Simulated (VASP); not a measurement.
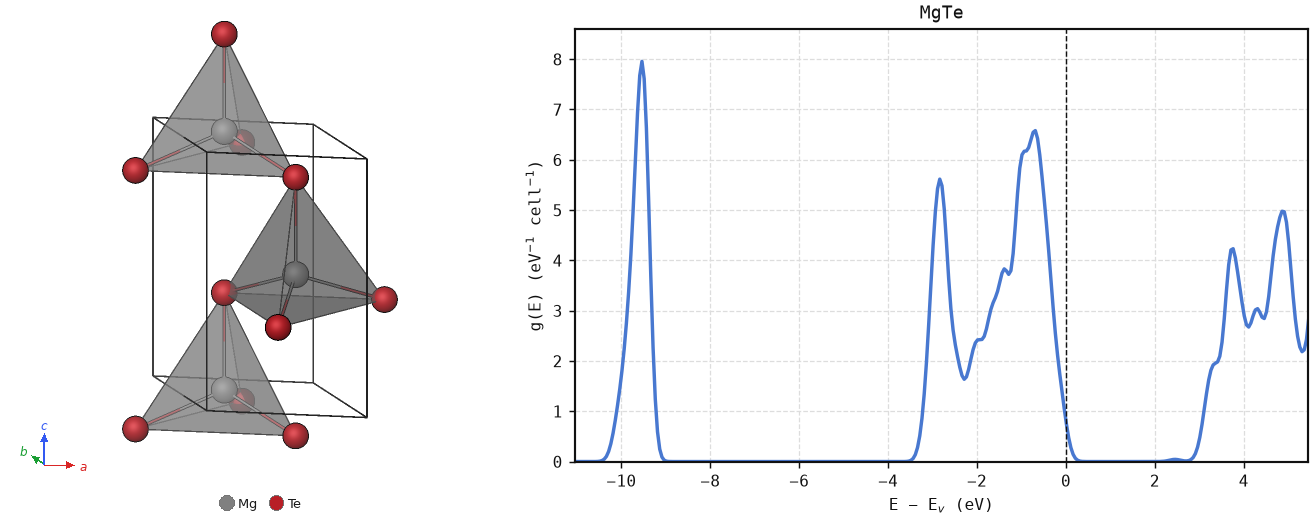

Density of states of MgTe, space group P6_3mc, 4 atoms in the cell, wurtzite type, beside the structure. Method: DFT, PBE, plane waves, PAW, 6×6×4 k mesh, 520 eV cutoff (VASP). Energies are counted from the top of the valence band. The curve is built from the levels of the k mesh with Gaussians 0.3 eV wide, which also blur the band edges.

There is a gap; over the k points computed it is 2.45 eV (direct among those points). The upper group of valence states starts about 3.2 eV under the valence-band top, with a gap beneath it; it holds about 12 electrons a cell. Within the window shown, the tallest peak of the filled states lies 9.5 eV under the valence-band top, at about 8 states per eV and cell.

Spin-orbit coupling is left out, which matters for Te.

Run time: the PBE single point behind this (4 atoms in its input) took 56 s of wall time on one MPI rank of Intel Xeon Platinum 8488C. Launch command: `mpirun -np 1 vasp_std`. The host was shared with other jobs, which can slow a run.
